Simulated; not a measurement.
Input

```
crystal:
  lattice:
    - [4.05058, 0.0, 0.0]
    - [-2.02529, 3.50791, 0.0]
    - [0.0, 0.0, 10.6052]
  atoms:
    - { symbol: Lu, position: [0.66667, 0.33333, 0.17519] }
    - { symbol: Lu, position: [0.33333, 0.66667, 0.82481] }
    - { symbol: Se, position: [0.66667, 0.33333, 0.69599] }
    - { symbol: Se, position: [0.33333, 0.66667, 0.30401] }
    - { symbol: Se, position: [0.0, 0.0, 0.0] }
hamiltonian:
  xc: lda
  pseudopotentials: { kind: paw }
kpoints:
  mp_grid: { grid: [6, 6, 3] }
  band_path:
    path:
      - [[0.0, 0.0, 0.0], [0.5, 0.0, 0.0], [0.3333333333, 0.3333333333, 0.0], [0.0, 0.0, 0.0], [0.0, 0.0, 0.5], [0.5, 0.0, 0.5], [0.3333333333, 0.3333333333, 0.5], [0.0, 0.0, 0.5]]
      - [[0.5, 0.0, 0.5], [0.5, 0.0, 0.0]]
      - [[0.3333333333, 0.3333333333, 0.0], [0.3333333333, 0.3333333333, 0.5]]
    npoints: 14
scf:
  occupations: { method: fermi_dirac, width: 0.05 }
  n_extra_bands: 12
output:
  forces: true
  stress: true
  eigenvalues: true
  fatbands: false
  write_density: true
  write_potential: true
  elf: true
  volumetric_format: npy
```

Run with:

```sh
dft run input.yaml --threads 2 --pin off --max-ram 5632MiB --backend cpu --events-out ev --progress --plain --runs-dir out
```

Below, planes, directions and counts refer to the conventional cell (a = 4.05 Å, b = 4.05 Å, c = 10.61 Å, α = 90.00°, β = 90.00°, γ = 120.00°).

Space group P-3m1; a generated structure, not necessarily the stable one; not relaxed (largest force 0.5 eV/Å); computed pressure about −4 GPa in this cell.

Theory: Kohn-Sham DFT of a periodic cell, LDA, built-in PAW.

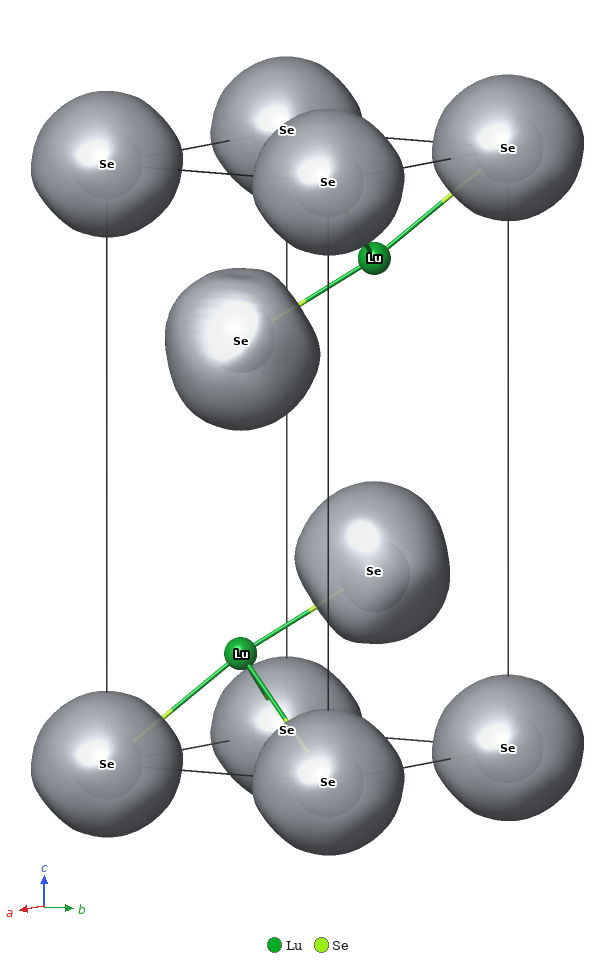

Lu$_{2}$Se$_{3}$. Isosurface of the ELF at 0.7 (grey), seen at an oblique angle. Only the valence region is drawn (cores and ρ < 0.01 e/Å³ removed). Sticks mark near contacts.

In a PAW calculation such maps are meaningful between the atoms, not at the nuclei.

### Where are the electrons localised?

The surface consists of three regions wrapped around Se (the valence shell of each), counted in one cell of 5 atoms. Regions shared between cells count once. Profiles from the grid: Lu–Se (2.71 Å): the ELF is about 0.40 at the midpoint. Lu–Se (2.99 Å): the ELF is about 0.30 at the midpoint and 0.10 at its lowest between the atoms; no localised pair shows between them.

Run time: the LDA band structure behind this (5 atoms in its input) took 33 s on 2 threads of Arm Neoverse N1, with a peak memory of 0.88 GiB. The host was shared with other jobs. The program was a development build.
